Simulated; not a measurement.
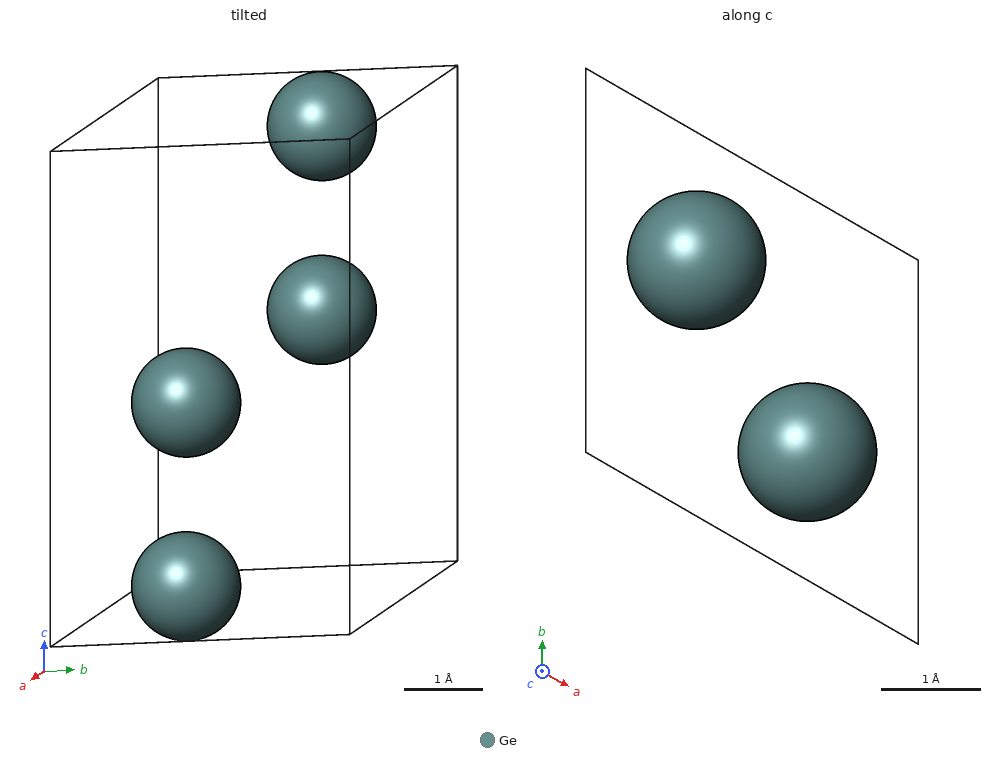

Shown here is a spheres-only view of the crystal, taken slightly off an axis and along the c axis. The parallelepiped is the conventional unit cell.

Ge, hexagonal diamond (lonsdaleite type), space group P6_3/mmc (No. 194), a = 3.895 Å, b = 3.895 Å, c = 6.593 Å, α = 90.00°, β = 90.00°, γ = 120.00°. Starting structure: a structure type filled with this element by a generator (whether the element takes this form wasn't checked). The cell was then strained or its atoms displaced on purpose. A calculation with the program used it as input.

This one geometry was computed with an electronic-structure code (DFT, plane waves, PAW) at three levels of theory: r2SCAN, HSE06 and PBE. It was relaxed with r2SCAN and then strained.

Which level gives the highest pressure at this volume, and what does that say about its equilibrium volume?

Answer. Highest: PBE (7.2 GPa), which points to the largest equilibrium volume. Lowest, with the smallest volume: r2SCAN (4.2 GPa). Levels within 0.5 GPa of each other can't be told apart.

How does the band gap change with the level of theory?

Answer. PBE: a gap of 0.15 eV, direct; r2SCAN: a gap of 0.45 eV, indirect; HSE06: a gap of 0.76 eV, indirect.

Collect the results in a table.

Answer.
| level | cutoff (eV) | k-mesh of the run's cell | gap (eV) | pressure (GPa) |
| --- | --- | --- | --- | --- |
| r2SCAN | 500 | 12×12×4 | 0.45 | 4.2 |
| HSE06 | 420 | 6×6×4 | 0.76 | 4.8 |
| PBE | 420 | 12×12×4 | 0.15 | 7.2 |

Gaps are taken on the k-mesh, the band path or extra points of each run.

Wall-clock times with 4 atoms in the input: PBE single point, 2.7 s; r2SCAN single point, 6.2 s; HSE06 single point, 1.8 min. They ran on 4 threads (processor not recorded). The times give a sense of scale, and aren't a controlled comparison. The program was a development build.
